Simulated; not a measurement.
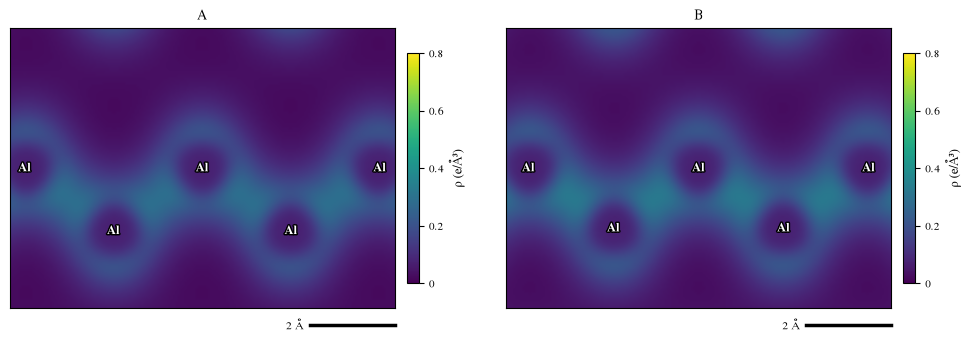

Al. The valence electron density of two cells that differ in size, on the (11̄0) plane of each (indices in the axes of the calculation cell), at one length scale and on one colour scale; one has 23.2 and the other 26.3 Å³ an atom.

Computed with DFT, LDA (PW92), plane waves (420 eV) with PAW, scalar-relativistic.

Core electrons are frozen (PAW), and the valence fields are smoothed inside the atomic spheres.

Q: Which is the denser cell? Describe the effect of the change.

A: Panel B is the smaller cell, by 12 % in volume. From the larger cell to the smaller, the shortest Al–Al contact goes from 2.58 to 2.47 Å, and the density at its midpoint from 0.29 to 0.32 e/Å³; the pressure goes from 0.0 to 7 GPa.

Time and hardware: of two timed runs behind this (inputs of 2 atoms), the shorter needed 0.67 s of wall time and the longer 0.7 s, on 2 threads (processor not recorded). The program was a development build.
